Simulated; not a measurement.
The compound is AlAgO₂ (space group R-3m, No. 166), taken as the geometry relaxed with DFT, HSE06, plane waves, PAW; the starting structure was generated, so it need not be a known form of this composition.

```xyz
12
Lattice="2.8665 0.0000 0.0000 -1.4333 2.4825 0.0000 0.0000 0.0000 17.5739" Properties=species:S:1:pos:R:3 pbc="T T T"
Ag    0.0000    0.0000    0.0000
Al    1.4333    0.8275   14.6449
O     0.0000    1.6550   15.6201
O     0.0000    0.0000   13.6698
Ag    1.4333    0.8275    5.8580
Al    0.0000    1.6550    2.9290
O     0.0000    0.0000    3.9041
O     1.4333    0.8275    1.9539
Ag    0.0000    1.6550   11.7159
Al    0.0000    0.0000    8.7870
O     1.4333    0.8275    9.7621
O     0.0000    1.6550    7.8118
```

Describe the stacking along c, with columns A (0, 0), B (1/3, 2/3), C (2/3, 1/3) of the hexagonal mesh.

Ag(A) – O(C) – Al(B) – O(A) – Ag(C) – O(B) – Al(A) – O(C) – Ag(B) – O(A) – Al(C) – O(B) (twelve layers in 17.57 Å).

O layers alone: CABCAB, the cubic type.

Al: three octahedral sites; Ag: three octahedral sites (per hexagonal cell).

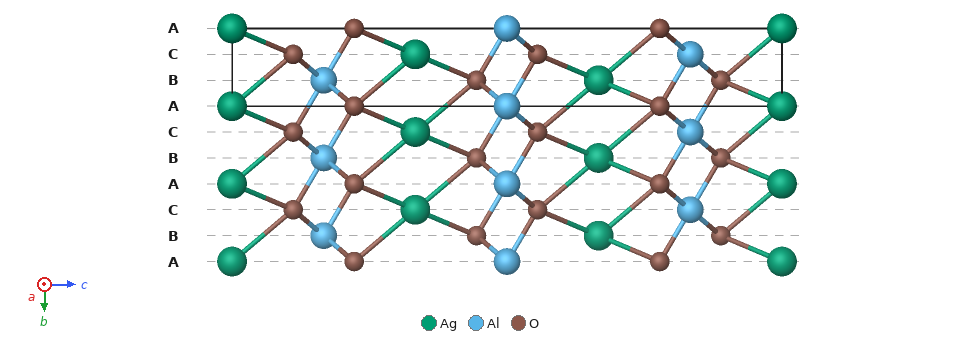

The picture looks along a close-packed row of the hexagonal mesh; c points to the right. The dashed lines mark the three columns A (0, 0), B (1/3, 2/3) and C (2/3, 1/3). The sequence starts with the first layer at or above the cell's origin.

Time and hardware: the HSE06 relaxation behind this (4 atoms in its input) took 5.1 min (wall time) on 2 threads of Arm Neoverse N1, with a peak memory of 1.8 GiB. Command: `dft run input.yaml --threads 2 --pin off --max-ram 2211MiB --backend cpu --events-out ev --progress --plain --runs-dir out`. The host was shared, and the program was a development build.
